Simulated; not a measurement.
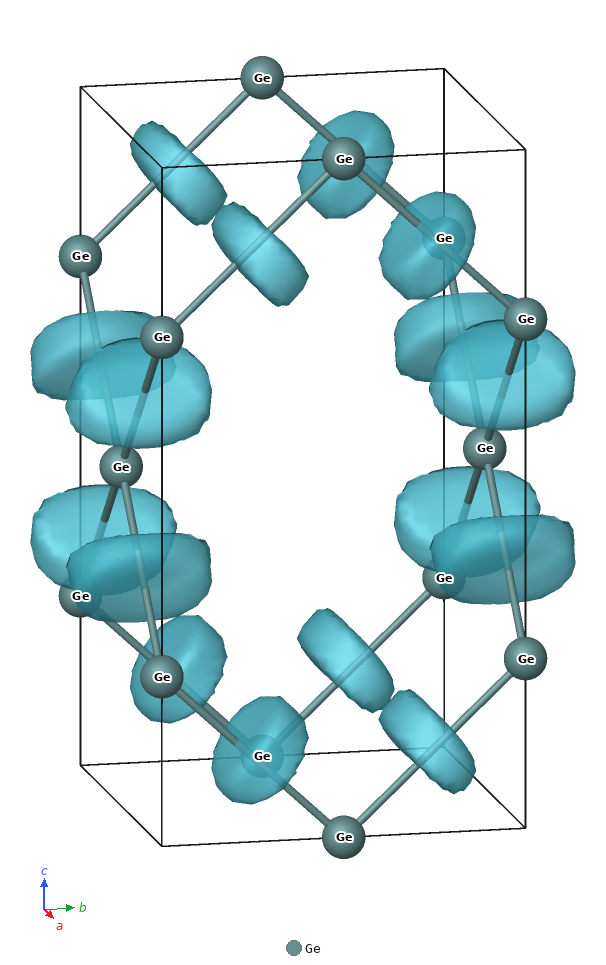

Figure 1: Ge. Isosurface of the electron localisation function at 0.55 (cyan), seen slightly off an axis. Core shells and regions of very low density are left out. Sticks mark near contacts.

Space group P4₂/mmc; a structure generated by program, which may or may not match a known phase.

The calculation used DFT PBE, scalar-relativistic, plane waves, PAW.

Core electrons are frozen (PAW), and the valence fields are smoothed inside the atomic spheres.

The calculation's input:

```
crystal:
  lattice:
    - [3.7596425357, 0.0, 0.0]
    - [0.0, 3.7596425357, 0.0]
    - [0.0, 0.0, 6.8644464267]
  atoms:
    - { symbol: Ge, position: [0.0, 0.5, 0.0] }
    - { symbol: Ge, position: [0.5, 0.0, 0.5] }
    - { symbol: Ge, position: [0.0, 0.0, 0.25] }
    - { symbol: Ge, position: [0.0, 0.0, 0.75] }
basis:
  ecutwfc: 420
kpoints:
  mp_grid: { grid: [12, 12, 8] }
hamiltonian:
  xc: pbe
scf:
  occupations: { method: gaussian, width: 0.1 }
output:
  forces: true
  stress: true
  eigenvalues: true
  write_density: true
  write_potential: true
  elf: true
  volumetric_format: npy
relax:
  adjacent_minimum: "off"
  f_tol: 0.01
  max_steps: 80
  cell: { stress_tol: 0.05 }
```

Launched as:

```sh
dft run input.yaml --threads 1 --pin off --max-ram 2560MiB --backend cpu --events-out ev --progress --plain --runs-dir out
```

Below, planes, directions and counts refer to the conventional cell (a = 3.74 Å, b = 3.74 Å, c = 6.98 Å, α = 90.00°, β = 90.00°, γ = 90.00°).

The fields are those of the run's last geometry, not of the input's.

Describe the localisation domains.

The ELF exceeds this value in eight regions between bonded Ge–Ge atoms, counted in one cell of 4 atoms. Regions shared between cells count once.

Values along some short contacts:
Ge–Ge (2.56 Å): the ELF peaks at about 0.65 between the atoms.

Does the calculation make it a metal, or give it a gap?

It is gapless in this calculation (a metal or semimetal).

Time and hardware: the PBE cell relaxation behind this (4 atoms in its input) took 96 s on one thread of Arm Neoverse V2, with a peak memory of 0.57 GiB. The host was shared, so the time is rough. The program was a development build.
